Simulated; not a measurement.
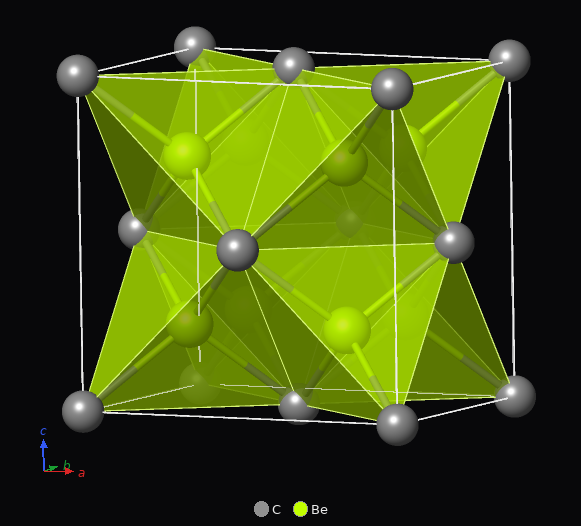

Structure drawing (polyhedral), viewed from a general direction. The frame is the drawn cell (a repeat of the simulation cell); atoms at its boundary are shown with their periodic copies.

Be2C, a = 4.28 Å, b = 4.28 Å, c = 4.28 Å, α = 90.97°, β = 90.97°, γ = 90.97°.

Calculation details: DFT, HSE06, plane waves, PAW; a basis cut at 420 eV, k-points about 0.32 Å⁻¹ apart, no spin polarisation.

Predict the gap.

Answer. A semiconductor at this level, with a gap of 1.87 eV, indirect; the smallest direct gap is 4.96 eV.

State the hydrostatic pressure.

Answer. The computed pressure is 3.5 GPa (compressed: it would expand). The stress isn't hydrostatic: its largest component is 4.0 GPa in size.

The initial geometry was a structure type filled with these elements by a generator (whether the compound takes this form wasn't checked). The cell was then strained or its atoms displaced on purpose. A calculation with the program used it as input.

Time and hardware: the HSE06 single point behind this (3 atoms in its input) needed 9.4 s (wall time) on 4 threads (processor not recorded). Launch command: `dft run input.yaml --threads 4 --pin off --max-ram 3686MiB --backend cpu --events-out ev --progress --plain --runs-dir out`. The program was a development build.
